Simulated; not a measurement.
## Thickness series of a Zr/GaN/Hf junction

How fast does the current through Zr/GaN/Hf fall with each added layer? The lower electrode is Zr hcp(0001), the upper one Hf hcp(0001); the barrier is GaN wurtzite(0001) (whole bilayers). In the first transport cell, after relaxation, the nearest pair of electrode and barrier is Zr–N at 2.12 Å, along the normal, at the lower face and Hf–Ga at 3.00 Å, at a slant, at the upper one. All share a net of side 3.22 Å, which strains the lower electrode by -0.3 %, the upper one by +0.6 % and the barrier by +0.0 %, against typed lattice constants near PBE's. The first steps treat the bulk electrodes alone.

Main program and level: unnamed code; PBE DFT, plane waves, PAW files, in the first sound run; inputs show where later runs differ.

## (1) Set-up

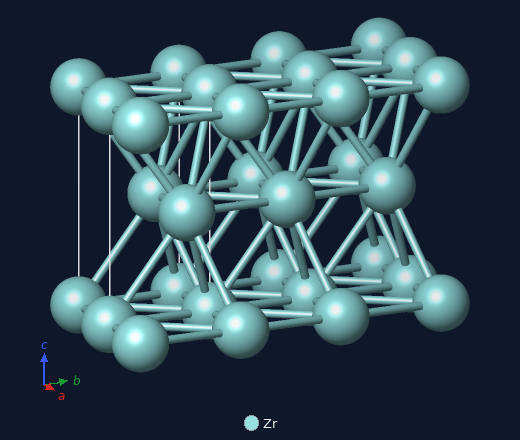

The starting structure, seen slightly off an axis (zirconium light teal). 2×3×1 cells are drawn. Some periodic images of atoms are drawn too.

## (2) Layer spacing of the electrode, electrode Zr hcp(0001)

The electrode is held to the junction's net and relaxed along the normal; its spacing is used for the ideal lead layers.

input.yaml reads:

```yaml
crystal:
  lattice:
    - [3.22, 0.0, 0.0]
    - [-1.61, 2.7886018002, 0.0]
    - [0.0, 0.0, 5.1812043344]
  atoms:
    - { symbol: Zr, position: [0.0, 0.0, 0.0] }
    - { symbol: Zr, position: [0.3333333333, 0.6666666667, 0.5] }
kpoints:
  mp_grid: { grid: [12, 12, 6] }
scf:
  occupations: { method: fermi_dirac, width: 0.1 }
  max_iter: 150
hamiltonian:
  xc: pbe
relax:
  f_tol: 0.01
  max_steps: 40
  cell: { fix: [a, b, angles] }
```

Command:

```console
$ dft run input.yaml --threads 4 --pin off --max-ram 12288MiB --backend cpu --events-out ev --progress --plain --runs-dir out
```

Numbers of over 12 decimals in the logs are rounded to 6 here.

What it wrote:

```text
Engine: dft, aarch64-unknown-linux-gnu
Pseudopotentials: kind: paw
Pseudopotential: Zr, paw, valence charge 12, recommended cutoff 420 eV (normal), Zr.paw
Functional definition: PBE
  parameter kappa = 0.804
  parameter beta = 0.066725
  exchange = pbe_x(kappa = kappa, mu = beta*pi^2/3)
  correlation = pbe_c(beta = beta)
Crystal: 2 atoms, lattice volume = 46.524 Å³
Basis set: ecut = 420 eV, 941 PW (Γ), exchange–correlation on 48×48×72 points (8 copies of the dense FFT grid, shifted against one another)
Bands: 16, of which v1, the nominal top of the filled ones, is band 12 counted from 1 (11 counted from 0)
Symmetry: 24 space group operations
Space group: P63/mmc (ITA 194), of the structure as read, at distance tolerance 3.6e-5 Å
k-points: 76 of 864
Non-local potential: Zr, projectors of the file, l = 0: 3, l = 1: 2, l = 2: 2, l = 3: 2
PAW form: soft (Blöchl's): semilocal exchange-correlation on the pseudo side does not see the compensation charge
PAW one-centre angular grid: Zr, 590 points (default); XC on 64 Gauss nodes
Initial density: superposition of atomic densities (neutral atoms: chi_scale 0, normalization atom), corrected by the library's trained network
Initial wavefunctions: pseudopotential atomic-orbital guess
Functional: x = pbe(κ = 0.804, μ = 0.219515), c = pbe(β = 0.066725)
SCF iter   1: F=—  HF=-8367.704411 eV  |F-HF|=—  |Δ(HF+E_count)|=         —  Δρ=2.69e-3  dr2=1.20e-3  ethr=1.77e-3  ⟨swp⟩=4.8  Hψ=5149  notcnv=0
preconditioner: auto → Kerker (q_TF=auto, 2.443 Å⁻¹)  [metal: Δε(μ)=0.008 eV  Ē_g=3.144 eV  σ=0.100 eV  W_gap=0.02  n_scr=10 (ndim 8)  ℏωp=15.4 eV  f_vac=0.000  D(μ)=2.14/eV (n_scr^D=22)]
SCF iter   2: F=—  HF=-8367.703747 eV  |F-HF|=—  |Δ(HF+E_count)|=   6.64e-4  Δρ=1.63e-3  dr2=4.90e-4  ethr=4.98e-6  ⟨swp⟩=2.5  Hψ=2669  notcnv=0
SCF iter   3: F=—  HF=-8367.704090 eV  |F-HF|=—  |Δ(HF+E_count)|=   3.43e-4  Δρ=2.82e-4  dr2=2.45e-5  ethr=2.04e-6  ⟨swp⟩=3.0  Hψ=2196  notcnv=0
SCF iter   4: F=—  HF=-8367.704083 eV  |F-HF|=—  |Δ(HF+E_count)|=   6.94e-6  Δρ=1.08e-4  dr2=4.23e-6  ethr=1.02e-7  ⟨swp⟩=2.5  Hψ=2041  notcnv=0
iter 5 did not close the SCF: its close was put off for the readings that it lacked (scf_convergence_deferred on its scf_iter line)
SCF iter   5: F=-8367.704083 eV  HF=-8367.704083 eV  |F-HF|=1.42e-9  |Δ(HF+E_count)|=   4.11e-7  Δρ=1.47e-5  dr2=6.58e-8  ethr=1.76e-8  ⟨swp⟩=2.9  Hψ=2271  notcnv=0
SCF iter   6: F=-8367.704083 eV  HF=-8367.704083 eV  |F-HF|=1.05e-9  |Δ(HF+E_count)|=   8.85e-9  Δρ=3.24e-6  dr2=3.33e-9  ethr=2.74e-10  ⟨swp⟩=2.0  Hψ=3799  notcnv=0
SCF 1 converged in 6 iterations: F = -8367.704083 eV  dr2 = 3.33e-9
  greatest PAW one-centre occupation: 0.996 electrons in one spin orbital (limit 2), on the Zr atom at site 1 (counted from 0), in its partial waves of l = 0
relax step   1: F+E_penalty+E_count = -8367.70408270 eV  Δ(F+E_penalty+E_count) = +0.000e0 eV  max|allowed force component| = 7.401e-17 eV/Å  Δτ_max = 0.0000 Å  P = +0.576 GPa  Ω = 46.524 Å³  fix = [a, b, alpha, beta, gamma]  reactions: a +0.703, b +0.703 GPa  (6 SCF iters, dr2 threshold 1.00e-7 eV, accepted)
Crystal: 2 atoms, lattice volume = 46.664 Å³
Initial density: handed on by an earlier stage of this run
Initial wavefunctions: those handed on with the density
iter 1 solved again at ethr=1.55e-8 eV; its pass at ethr=3.10e-3 eV (dr2=3.72e-6 eV) is discarded
SCF iter   1: F=—  HF=-8367.704130 eV  |F-HF|=—  |Δ(HF+E_count)|=         —  Δρ=1.33e-4  dr2=6.51e-6  ethr=1.55e-8  ⟨swp⟩=3.0  Hψ=8128  notcnv=0
preconditioner: auto → Kerker (q_TF=auto, 2.442 Å⁻¹)  [metal: Δε(μ)=0.015 eV  Ē_g=3.138 eV  σ=0.100 eV  W_gap=0.04  n_scr=10 (ndim 8)  ℏωp=15.4 eV  f_vac=0.000  D(μ)=2.15/eV (n_scr^D=22)]
SCF iter   2: F=—  HF=-8367.704131 eV  |F-HF|=—  |Δ(HF+E_count)|=   4.37e-7  Δρ=7.85e-5  dr2=2.48e-6  ethr=1.55e-8  ⟨swp⟩=1.2  Hψ=1280  notcnv=0
SCF iter   3: F=-8367.704130 eV  HF=-8367.704130 eV  |F-HF|=4.50e-9  |Δ(HF+E_count)|=   4.42e-7  Δρ=8.36e-6  dr2=3.01e-8  ethr=8.33e-10  ⟨swp⟩=3.0  Hψ=4613  notcnv=0
SCF 2 converged in 3 iterations: F = -8367.704130 eV  dr2 = 3.01e-8
relax step   2: F+E_penalty+E_count = -8367.70413030 eV  Δ(F+E_penalty+E_count) = -4.761e-5 eV  max|allowed force component| = 7.401e-17 eV/Å  Δτ_max = 0.0000 Å  P = +0.277 GPa  Ω = 46.664 Å³  energy of the carried Pulay correction = -1.642e-5 eV  fix = [a, b, alpha, beta, gamma]  reactions: a +0.502, b +0.502 GPa  (3 SCF iters, dr2 threshold 2.00e-7 eV, accepted)
Crystal: 2 atoms, lattice volume = 46.615 Å³
iter 1 solved again at ethr=1.48e-9 eV; its pass at ethr=3.10e-3 eV (dr2=3.55e-7 eV) is discarded
SCF iter   1: F=—  HF=-8367.704162 eV  |F-HF|=—  |Δ(HF+E_count)|=         —  Δρ=4.65e-5  dr2=6.27e-7  ethr=1.48e-9  ⟨swp⟩=3.1  Hψ=8396  notcnv=0
preconditioner: auto → Kerker (q_TF=auto, 2.443 Å⁻¹)  [metal: Δε(μ)=0.013 eV  Ē_g=3.141 eV  σ=0.100 eV  W_gap=0.03  n_scr=10 (ndim 8)  ℏωp=15.4 eV  f_vac=0.000  D(μ)=2.15/eV (n_scr^D=22)]
SCF iter   2: F=—  HF=-8367.704163 eV  |F-HF|=—  |Δ(HF+E_count)|=   3.50e-7  Δρ=2.66e-5  dr2=2.27e-7  ethr=1.48e-9  ⟨swp⟩=1.7  Hψ=1619  notcnv=0
SCF iter   3: F=-8367.704163 eV  HF=-8367.704163 eV  |F-HF|=6.11e-10  |Δ(HF+E_count)|=   2.77e-8  Δρ=2.51e-6  dr2=2.65e-9  ethr=3.08e-10  ⟨swp⟩=3.0  Hψ=4190  notcnv=0
SCF 3 converged in 3 iterations: F = -8367.704163 eV  dr2 = 2.65e-9
relax step   3: F+E_penalty+E_count = -8367.70416261 eV  Δ(F+E_penalty+E_count) = -3.231e-5 eV  max|allowed force component| = 5.089e-17 eV/Å  Δτ_max = 0.0000 Å  P = +0.381 GPa  Ω = 46.615 Å³  energy of the carried Pulay correction = -1.068e-5 eV  fix = [a, b, alpha, beta, gamma]  reactions: a +0.572, b +0.572 GPa  (3 SCF iters, dr2 threshold 7.40e-8 eV, accepted)
Initial wavefunctions: pseudopotential atomic-orbital guess (no wavefunctions were taken with the density)
iter 1 solved again at ethr=5.91e-8 eV; its pass at ethr=3.10e-3 eV (dr2=1.42e-5 eV) is discarded
SCF iter   1: F=—  HF=-8367.704174 eV  |F-HF|=—  |Δ(HF+E_count)|=         —  Δρ=3.50e-6  dr2=2.87e-9  ethr=5.91e-8  ⟨swp⟩=3.5  Hψ=9056  notcnv=0
eigensolver tolerance schedule: the retry pair's looser diagonalisation over-reported the residual by 4951.97 of it (diagonalisation noise at 0.10 of the residual, at the tolerance the schedule requests for it); recorded, not acted on — ethr = c·dr2/N_el stays at c = 1.0e-1
preconditioner: auto → Kerker (q_TF=auto, 2.443 Å⁻¹)  [metal: Δε(μ)=0.012 eV  Ē_g=3.141 eV  σ=0.100 eV  W_gap=0.03  n_scr=10 (ndim 8)  ℏωp=15.4 eV  f_vac=0.000  D(μ)=2.15/eV (n_scr^D=22)]
SCF iter   2: F=—  HF=-8367.704173 eV  |F-HF|=—  |Δ(HF+E_count)|=   6.18e-7  Δρ=2.09e-6  dr2=1.25e-9  ethr=1.19e-11  ⟨swp⟩=2.3  Hψ=2223  notcnv=0
SCF iter   3: F=—  HF=-8367.704173 eV  |F-HF|=—  |Δ(HF+E_count)|=  1.60e-10  Δρ=3.31e-7  dr2=2.62e-11  ethr=5.19e-12  ⟨swp⟩=2.0  Hψ=1768  notcnv=0
SCF iter   4: F=-8367.704173 eV  HF=-8367.704173 eV  |F-HF|=3.64e-12  |Δ(HF+E_count)|=  9.09e-12  Δρ=1.16e-7  dr2=1.51e-12  ethr=1.00e-12  ⟨swp⟩=5.0  Hψ=4693  notcnv=0
SCF 4 converged in 4 iterations: F = -8367.704173 eV  dr2 = 1.51e-12
relax step   4: F+E_penalty+E_count = -8367.70417309 eV  Δ(F+E_penalty+E_count) = -1.048e-5 eV  max|allowed force component| = 9.252e-17 eV/Å  Δτ_max = 0.0000 Å  P = +0.381 GPa  Ω = 46.615 Å³  fix = [a, b, alpha, beta, gamma]  reactions: a +0.572, b +0.572 GPa  stress off target by 8.63e-4 GPa on what of the cell is left free  SCF on the basis re-selected at this cell (its energy is not comparable with the rows above)  (4 SCF iters)
basis re-selected at this cell: Δ(F+E_penalty+E_count) = -1.048e-5 eV, ΔP = +0.000 GPa vs the last step (what re-selecting the basis moved, of the pressure what is left beyond the Pulay correction that the steps carried, after the strain that the cell walked since its last selection, with what the two solves' SCF thresholds leave and, on support functions, any second-order correction that the steps lacked; it is no m [...]
SCF converged after 4 iterations
Free energy (F): -8367.704173 eV
Harris-Foulkes:  -8367.704173 eV  (|F-HF|=3.64e-12)
Internal energy: -8367.631729 eV  (E = F + TS)
E sigma→0 (E₀):  -8367.667951 eV
Entropy (-TS):   -0.072444 eV (-36.222 meV/atom)
Fermi energy:    13.957258 eV
--- Per-component energies (eV) ---
  E_band       = -193.988521
  E_kinetic    = 665.239663
  E_local      = -1254.740218  (includes V_loc(G=0)·N_el)
  E_nonlocal   = 161.083403
  E_hartree    = 388.426189
  E_xc         = -322.894650
  E_vxc        = -381.288891  (∫ρ·V_xc dr)
  E_paw        = -5908.254654  (= ΣΔE_a)
  E_vpaw       = -161.134910  (= ΣTr[D̂ρ^β])
  E_aug_tail   = 0.000049  (compensation charges beyond the density's cutoff)
  E_ewald      = -2096.491510
  E_smearing   = -0.072444  (= −TS)
  E_closure    = -0.000000  (closes the sum)
  Σ components = -8367.704173   (vs F -8367.704173, Δ=0.00e0)
--- Forces (eV/Å), atoms counted from 1 ---
  atom   1  Zr    -0.00000000    -0.00000000     0.00000000
  atom   2  Zr     0.00000000     0.00000000     0.00000000
  max |Σ_I F_I| component: 5.55e-17 eV/Å
--- Stress (GPa, compression-positive) ---
        0.572238       0.000000       0.000000
        0.000000       0.572238       0.000000
        0.000000       0.000000      -0.000863
  P = ⅓ Tr σ = 0.3812 GPa (3.812 kbar)
--- Band table (eV; the first three rows and the last of 76) ---
  k-point 0: bands = [... 8 lower, 8.3408, 10.9553, 14.8700, 14.8700, 14.8993, 15.0607, 15.5338, 15.5338]
  k-point 1: bands = [... 8 lower, 8.5672, 10.9262, 14.6736, 14.7297, 14.7761, 14.7761, 15.3785, 15.3785]
  k-point 2: bands = [... 8 lower, 9.1902, 10.6837, 14.0732, 14.3278, 14.6992, 14.6992, 15.0605, 15.0605]
  k-point 75: bands = [... 8 lower, 12.5588, 12.5588, 12.7273, 12.7273, 13.9552, 13.9552, 15.9985, 15.9985]
--- Relaxed structure (3 steps of the walk, 3 accepted, 1 SCFs on fresh bases) ---
  F+E_penalty+E_count = -8367.70417309 eV   max|allowed force component| = 9.252e-17 eV/Å   (the final SCF, on the basis selected at the relaxed cell)
  cell:  # Å, volume = 46.6148 Å³
    - [3.220000, 0, 0.0]
    - [-1.610000, 2.788602, 0.0]
    - [0.0, 0.0, 5.191362]
  atoms:
    - { symbol: Zr, position: [9.251858539620026e-18, -5.0885221963063406e-17, 0.0] }
    - { symbol: Zr, position: [0.333333, 0.666667, 0.5] }
```

Elapsed: 3.4 s, on 4 threads of Arm Neoverse V1, shared host; peak memory 0.38 GiB.

Relaxation path:

```csv
step,energy less that of the first step (eV),largest force component (eV/Å),pressure (GPa),volume (Å³)
1,0.0000,0.0000,0.58,46.52
2,0.0000,0.0000,0.28,46.66
3,-0.0001,0.0000,0.38,46.61
4*,-0.0001,0.0000,0.38,46.61
```

Relaxation steps marked * repeat the geometry before them on a plane-wave basis chosen anew for their cell, so energy and pressure can jump there.

Forces are held to the 24 operations that the run works with; a distortion that breaks them can't arise in this run.

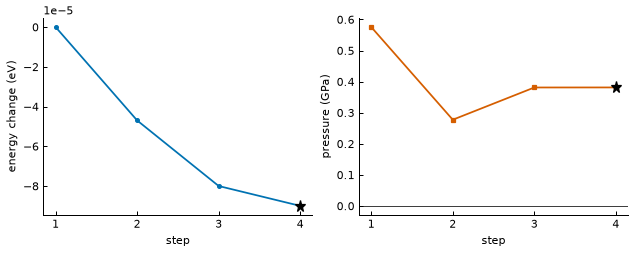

Energy and pressure along the relaxation. Stars mark steps on a basis chosen anew.

```csv
"conventional cell, symmetrised",before,after,change
a (Å),3.220,3.220,+0.0 %
b (Å),3.220,3.220,+0.0 %
c (Å),5.181,5.191,+0.2 %
volume (Å³/atom),23.26,23.31,+0.2 %
```

Final coordinates:

```xyz
2
Lattice="3.2200 0.0000 0.0000 -1.6100 2.7886 0.0000 0.0000 0.0000 5.1914" Properties=species:S:1:pos:R:3 pbc="T T T"
Zr    0.0000    0.0000    0.0000
Zr    0.0000    1.8591    2.5957
```

This step gave:

```
free energy  : -8367.7042 eV
Fermi energy : 13.96 eV
pressure     : 0.3812 GPa
```

## (3) The strained electrode, electrode Hf hcp(0001)

System of this step: Hf. The structure is hexagonal, space group P6_3/mmc (No. 194). Conventional cell: a = 3.220 Å, b = 3.220 Å, c = 5.028 Å, α = 90.00°, β = 90.00°, γ = 120.00°. Hf has 12 Hf at 3.13 to 3.22 Å nearest.

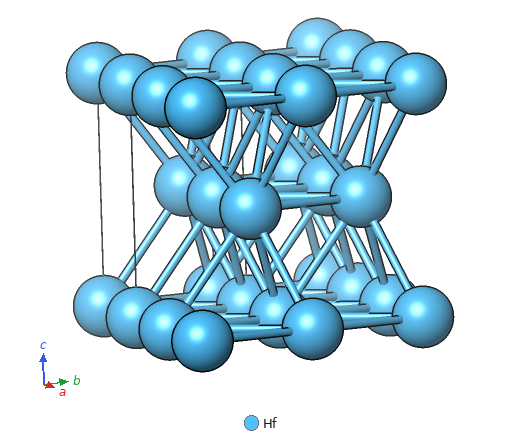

The cell of this step (hafnium blue). 3×2×1 cells are drawn. Some periodic images of atoms are drawn too.

The electrode is held to the junction's net and relaxed along the normal; its spacing is used for the ideal lead layers.

input.yaml, the sections that differ from step 2:

```yaml
crystal:
  lattice:
    - [3.22, 0.0, 0.0]
    - [-1.61, 2.7886018002, 0.0]
    - [0.0, 0.0, 5.02790625]
  atoms:
    - { symbol: Hf, position: [0.0, 0.0, 0.0] }
    - { symbol: Hf, position: [0.3333333333, 0.6666666667, 0.5] }
# kpoints, scf, hamiltonian, relax: as in step 2
```

What it wrote:

```text
[...]
Crystal: 2 atoms, lattice volume = 45.147 Å³
Basis set: ecut = 420 eV, 881 PW (Γ), exchange–correlation on 48×48×72 points (8 copies of the dense FFT grid, shifted against one another)
Bands: 32, of which v1, the nominal top of the filled ones, is band 26 counted from 1 (25 counted from 0)
Symmetry: 24 space group operations
[...]
k-points: 76 of 864
[...]
SCF iter   1: F=—  HF=-31442.747759 eV  |F-HF|=—  |Δ(HF+E_count)|=         —  Δρ=2.88e-3  dr2=1.82e-3  ethr=1.77e-3  ⟨swp⟩=4.4  Hψ=7965  notcnv=0
[...]
SCF iter   7: F=-31442.748325 eV  HF=-31442.748325 eV  |F-HF|=1.20e-9  |Δ(HF+E_count)|=   1.28e-8  Δρ=3.03e-6  dr2=3.41e-9  ethr=7.96e-11  ⟨swp⟩=4.8  Hψ=9225  notcnv=0
SCF 1 converged in 7 iterations: F = -31442.748325 eV  dr2 = 3.41e-9
[...]
relax step   1: F+E_penalty+E_count = -31442.74832539 eV  Δ(F+E_penalty+E_count) = +0.000e0 eV  max|allowed force component| = 2.035e-16 eV/Å  Δτ_max = 0.0000 Å  P = -0.047 GPa  Ω = 45.147 Å³  fix = [a, b, alpha, beta, gamma]  reactions: a -0.621, b -0.621 GPa  (7 SCF iters, dr2 threshold 1.00e-7 eV, accepted)
Crystal: 2 atoms, lattice volume = 45.607 Å³
Basis set: ecut = 420 eV, 905 PW (Γ), exchange–correlation on 48×48×72 points (8 copies of the dense FFT grid, shifted against one another)
[...]
SCF iter   5: F=-31442.748528 eV  HF=-31442.748528 eV  |F-HF|=2.44e-8  |Δ(HF+E_count)|=   2.31e-7  Δρ=6.91e-6  dr2=2.20e-8  ethr=3.85e-10  ⟨swp⟩=4.7  Hψ=9349  notcnv=0
SCF 2 converged in 5 iterations: F = -31442.748528 eV  dr2 = 2.20e-8
relax step   2: F+E_penalty+E_count = -31442.74852750 eV  Δ(F+E_penalty+E_count) = -2.021e-4 eV  max|allowed force component| = 1.480e-16 eV/Å  Δτ_max = 0.0000 Å  P = -1.143 GPa  Ω = 45.607 Å³  energy of the carried Pulay correction = -1.258e-4 eV  fix = [a, b, alpha, beta, gamma]  reactions: a -1.287, b -1.287 GPa  (5 SCF iters, dr2 threshold 2.00e-7 eV, accepted)
Crystal: 2 atoms, lattice volume = 45.406 Å³
[...]
SCF iter   4: F=-31442.749128 eV  HF=-31442.749128 eV  |F-HF|=7.16e-8  |Δ(HF+E_count)|=   1.50e-7  Δρ=1.73e-5  dr2=9.71e-8  ethr=3.85e-10  ⟨swp⟩=5.0  Hψ=9829  notcnv=0
SCF 3 converged in 4 iterations: F = -31442.749128 eV  dr2 = 9.71e-8
relax step   3: F+E_penalty+E_count = -31442.74912830 eV  Δ(F+E_penalty+E_count) = -6.008e-4 eV  max|allowed force component| = 2.961e-16 eV/Å  Δτ_max = 0.0000 Å  P = -0.671 GPa  Ω = 45.406 Å³  energy of the carried Pulay correction = -7.097e-5 eV  fix = [a, b, alpha, beta, gamma]  reactions: a -1.001, b -1.001 GPa  (4 SCF iters, dr2 threshold 2.00e-7 eV, accepted)
[...]
SCF iter   6: F=-31442.749201 eV  HF=-31442.749201 eV  |F-HF|=1.09e-11  |Δ(HF+E_count)|=  1.09e-11  Δρ=8.98e-8  dr2=4.08e-12  ethr=1.00e-12  ⟨swp⟩=6.5  Hψ=12317  notcnv=0
SCF 4 converged in 6 iterations: F = -31442.749201 eV  dr2 = 4.08e-12
relax step   4: F+E_penalty+E_count = -31442.74920127 eV  Δ(F+E_penalty+E_count) = -7.296e-5 eV  max|allowed force component| = 2.776e-16 eV/Å  Δτ_max = 0.0000 Å  P = -0.671 GPa  Ω = 45.406 Å³  fix = [a, b, alpha, beta, gamma]  reactions: a -1.001, b -1.001 GPa  stress off target by 1.14e-2 GPa on what of the cell is left free  SCF on the basis re-selected at this cell (its energy is not comparable with the rows above)  (6 SCF iters)
[...]
SCF converged after 6 iterations
Free energy (F): -31442.749201 eV
[...]
Internal energy: -31442.692057 eV  (E = F + TS)
E sigma→0 (E₀):  -31442.720629 eV
Entropy (-TS):   -0.057145 eV (-28.572 meV/atom)
Fermi energy:    19.576413 eV
[...]
--- Stress (GPa, compression-positive) ---
       -1.000560       0.000000      -0.000000
        0.000000      -1.000560      -0.000000
       -0.000000      -0.000000      -0.011424
  P = ⅓ Tr σ = -0.6708 GPa (-6.708 kbar)
--- Relaxed structure (3 steps of the walk, 3 accepted, 1 SCFs on fresh bases) ---
[...]
cell:  # Å, volume = 45.4057 Å³
    - [3.220000, 0, 0.0]
    - [-1.610000, 2.788602, 0.0]
    - [0.0, 0.0, 5.056706]
  atoms:
    - { symbol: Hf, position: [9.25185853962003e-18, -5.08852219630634e-17, 0.0] }
    - { symbol: Hf, position: [0.333333, 0.666667, 0.5] }
```

Wall time 5.2 s (4 threads); peak memory 0.41 GiB; 19 s of CPU time.

Step by step:

```csv
step,energy less that of the first step (eV),largest force component (eV/Å),pressure (GPa),volume (Å³)
1,0.0000,0.0000,-0.05,45.15
2,-0.0002,0.0000,-1.14,45.61
3,-0.0008,0.0000,-0.67,45.41
4*,-0.0009,0.0000,-0.67,45.41
```

Relaxation steps marked * repeat the geometry before them on a plane-wave basis chosen anew for their cell, so energy and pressure can jump there.

The run keeps the 24 symmetry operations that it works with, so distortions that break them were not tested.

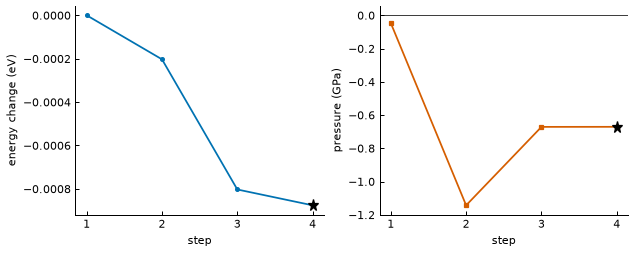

Energy and pressure along the relaxation. Stars mark steps on a basis chosen anew.

```csv
"conventional cell, symmetrised",before,after,change
a (Å),3.220,3.220,+0.0 %
b (Å),3.220,3.220,+0.0 %
c (Å),5.028,5.057,+0.6 %
volume (Å³/atom),22.57,22.70,+0.6 %
```

Final coordinates:

```xyz
2
Lattice="3.2200 0.0000 0.0000 -1.6100 2.7886 0.0000 0.0000 0.0000 5.0567" Properties=species:S:1:pos:R:3 pbc="T T T"
Hf    0.0000    0.0000    0.0000
Hf    0.0000    1.8591    2.5284
```

Numbers from this step:

* free energy: -31442.7492 eV
* Fermi energy: 19.58 eV
* pressure: -0.6708 GPa

The cell grew by 0.6 % in volume.

(Continued in part 2 of 6.)

[Logs are printed without paths, hosts, clocks, repeated set-up lines and the standing remarks that a program may print on its own settings, such as how far it seeks lower states.]

[Hosts, paths, dates, database ids (printed as entryN), source tags and the programs' standing remarks are cut or masked in the printed files.]
